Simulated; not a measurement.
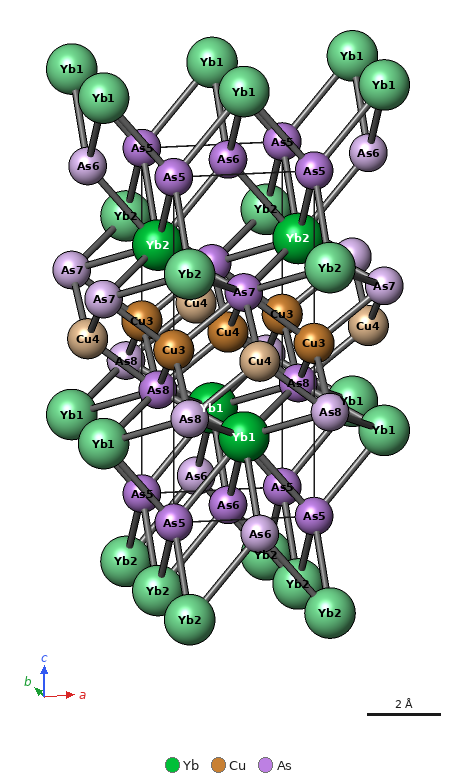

*The structure as given in the input (ball-and-stick view of the cell of the calculation, seen slightly off an axis; neighbours outside the cell are drawn fainter; atoms are numbered from 1 in the order of the input). An atom can appear more than once, as a periodic image.*

**Single-point calculation of YbCuAs$_{2}$**

The run: single-point calculation of YbCuAs$_{2}$ (P4/nmm, 8 atoms in the cell). Method and program: DFT, PBE, plane waves, PAW, no spin polarisation.

The structure was built on a prototype by a generator; it need not be a known phase. Some settings of this run were made unusual or wrong on purpose. Figures and captions count atoms from 1; the log counts them from 0 in places.

## Input
```yaml
crystal:
  lattice:
    - [3.943476137, 0.0, 0.0]
    - [0.0, 3.943476137, 0.0]
    - [0.0, 0.0, 9.6775808735]
  atoms:
    - { symbol: Yb, position: [0.5, 0.0, 0.2385028457] }
    - { symbol: Yb, position: [0.0, 0.5, 0.7614971543] }
    - { symbol: Cu, position: [0.0, 0.0, 0.5] }
    - { symbol: Cu, position: [0.5, 0.5, 0.5] }
    - { symbol: As, position: [0.0, 0.0, 0.0] }
    - { symbol: As, position: [0.5, 0.5, 0.0] }
    - { symbol: As, position: [0.5, 0.0, 0.6568746908] }
    - { symbol: As, position: [0.0, 0.5, 0.3431253092] }
basis:
  ecutwfc: 420
kpoints:
  mp_grid: { grid: [1, 1, 1] }
hamiltonian:
  xc: pbe
scf:
  occupations: { method: gaussian, width: 0.05 }
  max_iter: 75
output:
  forces: true
  eigenvalues: true
  stress: true
```

Hardware: 8 threads of Arm Neoverse V1, 24 GiB of memory available, shared host.

Launched with:
```bash
dft run input.yaml --threads 8 --pin off --max-ram 14336MiB --backend cpu --events-out ev --progress --plain --runs-dir out
```

## The program's output
```
Engine: dft, aarch64-unknown-linux-gnu
Pseudopotentials: kind: paw
Pseudopotential: Yb, paw, valence charge 24, recommended cutoff 420 eV (normal), Yb.paw
Pseudopotential: Cu, paw, valence charge 19, recommended cutoff 420 eV (normal), Cu.paw
Pseudopotential: As, paw, valence charge 15, recommended cutoff 420 eV (normal), As.paw
Functional definition: PBE
  parameter kappa = 0.804
  parameter beta = 0.06672455060314922
  exchange = pbe_x(kappa = kappa, mu = beta*pi^2/3)
  correlation = pbe_c(beta = beta)
Crystal: 8 atoms, lattice volume = 150.496 Å³
Basis set: ecut = 420 eV, 2961 PW (Γ), exchange–correlation on 54×54×144 points (8 copies of the dense FFT grid, shifted against one another)
Bands: 88, of which v1, the nominal top of the filled ones, is band 73 counted from 1 (72 counted from 0)
Symmetry: 16 space group operations
Space group: P4/nmm (ITA 129), of the structure as read, at distance tolerance 5.3e-5 Å
k-points: 1
Non-local potential: Yb, projectors of the file, l = 0: 3, l = 1: 2, l = 2: 2, l = 3: 3
Non-local potential: Cu, projectors of the file, l = 0: 3, l = 1: 2, l = 2: 3, l = 3: 1
Non-local potential: As, projectors of the file, l = 0: 2, l = 1: 2, l = 2: 3, l = 3: 1
PAW form: soft (Blöchl's): semilocal exchange-correlation on the pseudo side does not see the compensation charge
PAW one-centre angular grid: Yb, 590 points (default); XC on 64 Gauss nodes
PAW one-centre angular grid: Cu, 590 points (default); XC on 64 Gauss nodes
PAW one-centre angular grid: As, 590 points (default); XC on 64 Gauss nodes
Initial density: superposition of atomic densities (neutral atoms: chi_scale 0, normalization atom), corrected by the library's trained network
Initial wavefunctions: pseudopotential atomic-orbital guess
Functional: x = pbe(κ = 0.804, μ = 0.2195149727645171), c = pbe(β = 0.06672455060314922)
SCF iter   1: F=—  HF=-60260.304615 eV  |F-HF|=—  |Δ(HF+E_count)|=         —  Δρ=3.75e-2  dr2=2.75e0  ethr=1.77e-3  ⟨swp⟩=5.0  Hψ=351  notcnv=0  defer=2
preconditioner: auto → Kerker (q_TF=auto, 2.715 Å⁻¹)  [metal: Δε(μ)=0.000 eV  Ē_g=9.575 eV  σ=0.050 eV  W_gap=0.00  n_scr=56 (ndim 8)  ℏωp=28.1 eV  f_vac=0.002  D(μ)=45.14/eV (n_scr^D=1034)]
SCF iter   2: F=—  HF=-60260.064482 eV  |F-HF|=—  |Δ(HF+E_count)|=   2.40e-1  Δρ=1.45e-2  dr2=5.68e-1  ethr=1.77e-3  ⟨swp⟩=2.0  Hψ=119  notcnv=0  defer=6
SCF iter   3: F=—  HF=-60259.961761 eV  |F-HF|=—  |Δ(HF+E_count)|=   1.03e-1  Δρ=8.67e-3  dr2=2.44e-1  ethr=3.89e-4  ⟨swp⟩=3.0  Hψ=109  notcnv=0  defer=7
SCF iter   4: F=—  HF=-60259.943006 eV  |F-HF|=—  |Δ(HF+E_count)|=   1.88e-2  Δρ=4.97e-3  dr2=5.89e-2  ethr=1.67e-4  ⟨swp⟩=2.0  Hψ=183  notcnv=0  defer=7
SCF iter   5: F=—  HF=-60259.943960 eV  |F-HF|=—  |Δ(HF+E_count)|=   9.54e-4  Δρ=1.72e-3  dr2=1.69e-2  ethr=4.04e-5  ⟨swp⟩=2.0  Hψ=88  notcnv=0  defer=7
SCF iter   6: F=—  HF=-60259.943958 eV  |F-HF|=—  |Δ(HF+E_count)|=   2.25e-6  Δρ=9.46e-4  dr2=9.33e-3  ethr=1.16e-5  ⟨swp⟩=2.0  Hψ=126  notcnv=0  defer=7
SCF iter   7: F=—  HF=-60259.943719 eV  |F-HF|=—  |Δ(HF+E_count)|=   2.39e-4  Δρ=1.54e-3  dr2=5.94e-3  ethr=6.39e-6  ⟨swp⟩=2.0  Hψ=138  notcnv=0  defer=7
SCF iter   8: F=—  HF=-60259.942816 eV  |F-HF|=—  |Δ(HF+E_count)|=   9.02e-4  Δρ=7.71e-4  dr2=1.73e-3  ethr=4.07e-6  ⟨swp⟩=2.0  Hψ=114  notcnv=0  defer=7
SCF iter   9: F=—  HF=-60259.942584 eV  |F-HF|=—  |Δ(HF+E_count)|=   2.33e-4  Δρ=6.50e-4  dr2=9.98e-4  ethr=1.18e-6  ⟨swp⟩=2.0  Hψ=107  notcnv=0  defer=7
SCF iter  10: F=—  HF=-60259.942546 eV  |F-HF|=—  |Δ(HF+E_count)|=   3.74e-5  Δρ=2.02e-4  dr2=1.45e-4  ethr=6.84e-7  ⟨swp⟩=2.0  Hψ=82  notcnv=0  defer=7
SCF iter  11: F=—  HF=-60259.942591 eV  |F-HF|=—  |Δ(HF+E_count)|=   4.47e-5  Δρ=7.09e-5  dr2=1.37e-5  ethr=9.95e-8  ⟨swp⟩=2.0  Hψ=155  notcnv=0  defer=7
SCF iter  12: F=—  HF=-60259.942581 eV  |F-HF|=—  |Δ(HF+E_count)|=   1.01e-5  Δρ=2.72e-5  dr2=2.22e-6  ethr=9.36e-9  ⟨swp⟩=2.0  Hψ=142  notcnv=0  defer=7
SCF iter  13: F=—  HF=-60259.942581 eV  |F-HF|=—  |Δ(HF+E_count)|=   1.03e-7  Δρ=1.67e-5  dr2=5.98e-7  ethr=1.52e-9  ⟨swp⟩=2.0  Hψ=155  notcnv=0  defer=7
SCF iter  14: F=-60259.942581 eV  HF=-60259.942581 eV  |F-HF|=2.91e-8  |Δ(HF+E_count)|=   6.40e-8  Δρ=6.50e-6  dr2=7.15e-8  ethr=6.85e-11  ⟨swp⟩=10.0  Hψ=505  notcnv=0
SCF 1 converged in 14 iterations: F = -60259.942581 eV  dr2 = 7.15e-8
  greatest PAW one-centre occupation: 1.000 electrons in one spin orbital (limit 2), on the Cu atom at site 3 (counted from 0), in its partial waves of l = 0
```

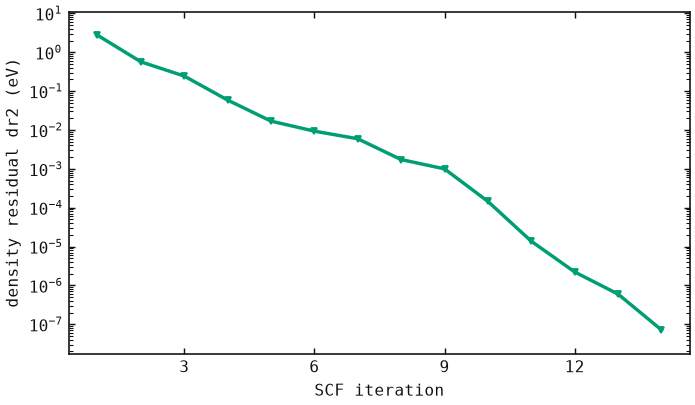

*Convergence of the self-consistent field: density residual dr2 against the SCF iteration.*

The residual falls at every step.

```
SCF converged after 14 iterations
Free energy (F): -60259.942581 eV
Harris-Foulkes:  -60259.942581 eV  (|F-HF|=2.91e-8)
Internal energy: -60259.886162 eV  (E = F + TS)
E sigma→0 (E₀):  -60259.914371 eV
Entropy (-TS):   -0.056419 eV (-7.052 meV/atom)
Fermi energy:    14.847779 eV
--- Per-component energies (eV) ---
  E_band       = -1356.944528
  E_kinetic    = 1748.899040
  E_local      = -28384.508068  (includes V_loc(G=0)·N_el)
  E_nonlocal   = -816.098265
  E_hartree    = 13397.383233
  E_xc         = -831.144127
  E_vxc        = -966.464835  (∫ρ·V_xc dr)
  E_paw        = -25368.789132  (= ΣΔE_a)
  E_vpaw       = 266.468781  (= ΣTr[D̂ρ^β])
  E_aug_tail   = 0.000594  (compensation charges beyond the density's cutoff)
  E_ewald      = -20005.629439
  E_smearing   = -0.056419  (= −TS)
  E_closure    = 0.000000  (closes the sum)
  Σ components = -60259.942581   (vs F -60259.942581, Δ=0.00e0)
--- Forces (eV/Å), atoms counted from 1 ---
  atom   1  Yb     0.00000000     0.00000000    -1.38320129
  atom   2  Yb     0.00000000     0.00000000     1.38320129
  atom   3  Cu     0.00000000     0.00000000     0.00000000
  atom   4  Cu     0.00000000     0.00000000     0.00000000
  atom   5  As    -0.00000000     0.00000000     0.00000000
  atom   6  As     0.00000000     0.00000000    -0.00000000
  atom   7  As    -0.00000000     0.00000000     0.63915447
  atom   8  As    -0.00000000    -0.00000000    -0.63915447
  max |Σ_I F_I| component: 1.11e-16 eV/Å
--- Stress (GPa, compression-positive) ---
        8.420862       0.000000       0.000000
        0.000000       8.420862       0.000000
        0.000000       0.000000       6.454581
  P = ⅓ Tr σ = 7.7654 GPa (77.654 kbar)
--- Band table (eV) ---
  k-point 0: bands = ["-99.3281", "-99.3256", "-56.7616", "-56.7583", "-56.6828", "-56.6828", "-56.6648", "-56.6648", "-36.9024", "-36.9023", "-21.7567", "-21.7336", "-21.6887", "-21.6471", "-21.6091", "-21.6091", "-21.5886", "-21.5886", "-21.5811", "-21.5407", "-21.0428", "-21.0427", "-21.0155", "-21.0155", "-21.0150", "-21.0150", "-20.9249", "-20.9244", "-20.9202", "-20.9198", "-9.2829", "-9.2549", "-9.2482", "-9.2482", "-9.2463", "-9.2463", "0.6092", "1.9826", "2.9083", "6.5343", "8.4696", "8.6263", "9.5346", "9.5346", "9.8226", "10.3215", "10.3735", "10.3735", "10.4854", "10.4854", "10.5501", "10.9734", "11.0449", "11.4553", "12.0909", "12.0909", "13.2041", "13.5791", "13.6851", "13.6851", "13.8931", "13.8931", "13.9878", "13.9900", "14.0100", "14.0108", "14.1147", "14.1147", "14.1155", "14.1486", "14.1803", "14.1803", "14.8478", "14.8478", "15.1501", "16.1439", "16.4242", "17.3571", "17.4367", "17.4367", "17.8426", "18.7130", "18.8554", "18.9341", "18.9341", "19.3253", "19.4066", "19.8915"]
```

## Outcome

- outcome: converged
- space group (tolerance 0.01 Å): P4/nmm (129)
- electrons treated: 146
- free energy: −60259.9426 eV
- Fermi energy: 14.848 eV
- gap on the k-point mesh: none (metallic)
- pressure: 7.77 GPa
- largest force (length of the vector): 1.383 eV/Å
- wall time: 0.71 s (CPU time 3.3 s)
- peak memory: 0.4 GiB

A setting was made wrong on purpose: one k-point for a small cell (`kpoints.mp_grid.grid`). One point cannot sample the zone of a small cell. The program still converged, but the numbers can't be taken as results for the intended system.
